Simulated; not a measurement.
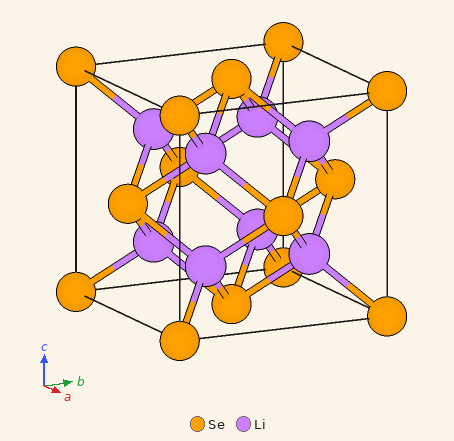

An orthographic ball-and-stick view of the structure, slightly off an axis. The lines enclose the conventional unit cell; boundary atoms appear with their images. Cell: a = 6.15 Å, b = 6.15 Å, c = 6.15 Å, α = 90.00°, β = 90.00°, γ = 90.00°.

About the cell: it is a generated cell, made by putting these elements into a known structure type (the compound may or may not exist in this form), and it is unrelaxed. The program was used for an electronic-structure calculation on it.

> Summary of the structure:

The stoichiometry is Li2Se. The symmetry is that of Fm-3m (No. 225), on a face-centred cubic lattice. This arrangement goes by the name antifluorite. Atoms per cell: 12 (8 Li, 4 Se). Each Se atom is coordinated by eight Li in a cubic arrangement at about 2.7 Å. Li bonds to four Se in a tetrahedral arrangement at about 2.7 Å. The bonds build a three-dimensional framework.

Method used: DFT, PAW plane waves, PBE, spin-orbit. It ran with plane waves to 420 eV, k-points about 0.25 Å⁻¹ apart, Fermi-Dirac smearing of 0.013 eV, no moments seeded, so the run stays non-magnetic, spinor wavefunctions.

> What is the band gap, if any?

A semiconductor at this level, with a gap of 2.97 eV on the k-mesh.

> Predict the Bader charges.

Li +0.87 e; Se -1.73 e.

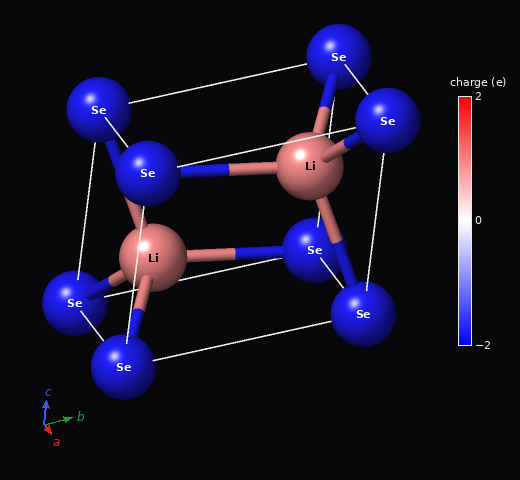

The atoms coloured by those charges. The run's cell of 3 atoms is drawn, so axes and origin can differ from the first picture.

> Is this an equilibrium geometry for the method given?

No. All forces vanish to within 0.01 eV/Å. The pressure is -2.1 GPa, so the cell would contract.

Cost: the run behind this (3 atoms in its input) took 11 s on 2 threads (processor not recorded). The program was a development build.
